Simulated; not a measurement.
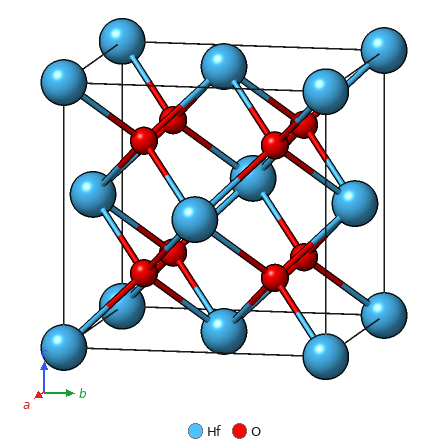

System: HfO₂, space group Fm-3m (No. 225) (cell built by us, not taken from a database). The picture shows the conventional cell.

Input of the run:
```
crystal:
  lattice:
    - [0.0, 2.5219132553, 2.5219132553]
    - [2.5219132553, 0.0, 2.5219132553]
    - [2.5219132553, 2.5219132553, 0.0]
  atoms:
    - { symbol: Hf, position: [0.0, 0.0, 0.0] }
    - { symbol: O, position: [0.25, 0.25, 0.25] }
    - { symbol: O, position: [0.75, 0.75, 0.75] }
kpoints:
  mp_grid: { grid: [8, 8, 8] }
hamiltonian:
  xc: pbesol
scf:
  occupations: { method: fixed }
phonons:
  method: dfpt
  dielectric: true
  qpoints: [[0, 0, 0]]
  rigid_motions: translations
```

Command:
```bash
dft run input.yaml --threads 4 --pin off --max-ram 7372MiB --backend cpu --events-out ev --progress --plain --runs-dir out
```

Computed with an electronic-structure code: perturbation theory at the zone centre of a relaxed insulator, optical modes (intensities summed over a level), dielectric tensors and Born charges, a negative frequency is imaginary, spin-unpolarised plane waves. Level: PBEsol.

```csv
setting,value
periodic directions,3
potentials,PAW
wave cutoff,420 eV
k mesh,8×8×8
```

Predict the infrared spectrum of the zone-centre phonons.

The strongest infrared line is at 236.0 cm⁻¹, the only infrared-active level.

| frequency (cm⁻¹) | degeneracy | infrared ((debye/Å)²/amu) |
| --- | --- | --- |
| 236.0 | 3 | 78.9 |
| 579.9 | 3 | 0 |

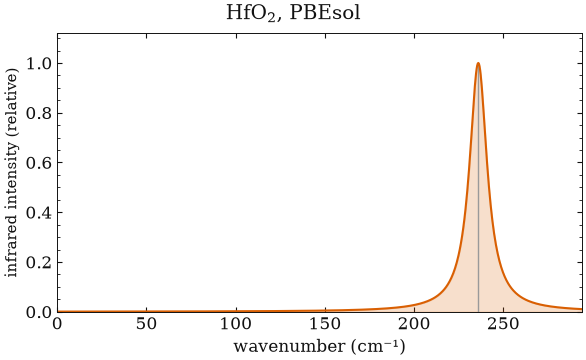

Lines are broadened by Lorentzians of 12 cm⁻¹ full width; the spectrum is scaled to its strongest line. These are zero-field (TO) frequencies; inactive modes don't show.

The PBEsol phonon run behind this took 11 s of wall time on 4 threads of Arm Neoverse V1, with a peak memory of 0.59 GiB. The host was shared, so the time is rough. The program was a development build.
